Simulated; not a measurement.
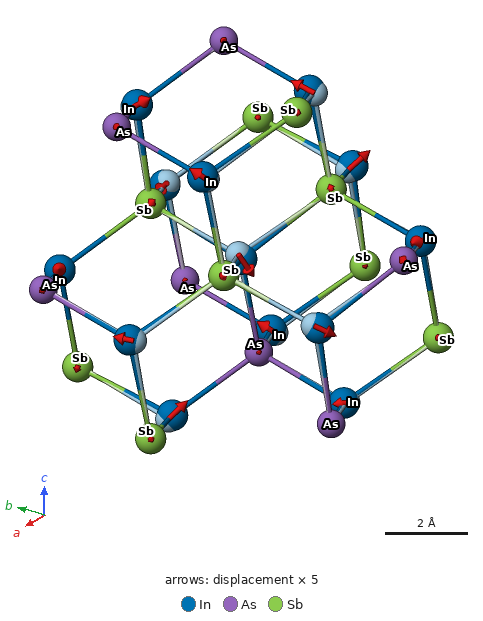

This is a relaxation of a crystal of In₃₂As₁₂Sb₂₀ (a generated structure, set up in P1). The starting structure is drawn faded, the final one solid; red arrows show the displacements, magnified 5 times.

A ball-and-stick model of the atoms within 5.8 Å of the atom that moves most (axes of the cell of the calculation (origin shifted)), seen from a free direction.

These are results of an electronic-structure code, DFT, PBEsol, PAW, plane waves, not measurements. (plane-wave cutoff 420 eV; k-point mesh 1 × 1 × 1; mesh shifted by (0.25, 0.25, 0.25); no spin polarisation; cell relaxed at fixed shape; force threshold 0.03 eV/Å; at most 80 steps)

> Atoms of which element are displaced furthest, and by how much?

Indium: up to 0.16 Å, against 0.05 Å for antimony.

> Describe the change and its energy.

After 4 geometry steps the energy has fallen by 2.117 eV per cell of the calculation. The largest force component goes from 1.3 to 0.0094 eV/Å. The pressure goes from 0.43 to 0.00 GPa. The largest move is that of an In atom, 0.16 Å along [1 −2 −1]. By element the largest moves are In 0.16 Å, Sb 0.05 Å, As 0.05 Å. The cell stays as it was. Some distances before and after: As–In 2.776 → 2.638 Å, In–Sb 2.706 → 2.836 Å, In–Sb 2.697 → 2.810 Å, As–In 2.747 → 2.636 Å. Among the angles between lasting bonds that change: Sb–In–Sb 112.0° → 106.9°, As–In–Sb 106.2° → 111.3°, In–Sb–In 111.9° → 107.7°. Within 0.06 Å the space group is P1 at the start and P-4n2 at the end; at a tighter tolerance it can be lower. The run took 6.5 s on 1 × NVIDIA GB200 with 8 threads of Arm Neoverse-V2, peak memory 2.2 GiB.
